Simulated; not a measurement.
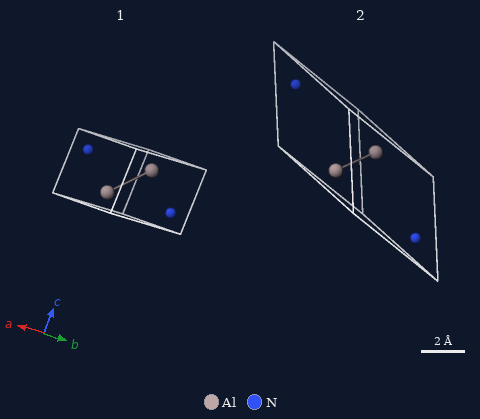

Two geometries of a crystal of AlN (a generated structure, set up in Imma) (coarse preliminary run), drawn at one scale. One is the start of a relaxation, the other its converged end. A ball-and-stick model of the cell of the calculation, seen from a free direction.

Method: DFT PBE, scalar-relativistic, plane waves, PAW. Settings: plane-wave cutoff 420 eV; k-point mesh 6 × 6 × 6; occupations gaussian; smearing width 0.1 eV; no spin polarisation; cell and atoms relaxed; force threshold 0.04 eV/Å; at most 70 steps.

### Which geometry has the lower energy?

Structure 2 is the relaxed one. The energy falls by 2198 meV per atom in 28 accepted moves (33 points after the start). The largest force component goes from 0.77 to under 0.0001 eV/Å. The pressure goes from −15.35 to 0.04 GPa. At 5 points the geometry stayed and the basis and grid were re-selected for the new cell (energy shift of 124 meV per atom at most each time). The largest moves relative to the cell, 0.55 Å, are those of Al atoms. By element the largest moves are Al 0.55 Å, N 0.42 Å. The drawn cell changes as follows: a = b = c 4.077 → 5.348 Å (+31.2 %), α 112.8° → 138.3°, β 111.7° → 60.5°, γ 104.1° → 138.3°; the volume changes by +29.3 %. Among the contacts that change: Al–Al 2.704 → 4.621 Å, Al–N 2.677 → 1.904 Å, Al–N 2.589 → 1.904 Å, Al–N 2.338 → 1.904 Å. New near contacts form: Al–N (2.68 → 1.90 Å). Bond angles that change, for instance: Al–Al–Al 129.3° → 90.0°. The space group (tolerance 0.01 Å) goes from Imma (No. 74) to P4/mmm (No. 123).

Run time: the PBE cell relaxation behind this (4 atoms in its input) took 57 s on one thread of Arm Neoverse V2, with a peak memory of 0.35 GiB. The command was `dft run input.yaml --threads 1 --pin off --max-ram 2048MiB --backend cpu --events-out ev --progress --plain --runs-dir out`. The host was shared, so the time is rough. The program was a development build.
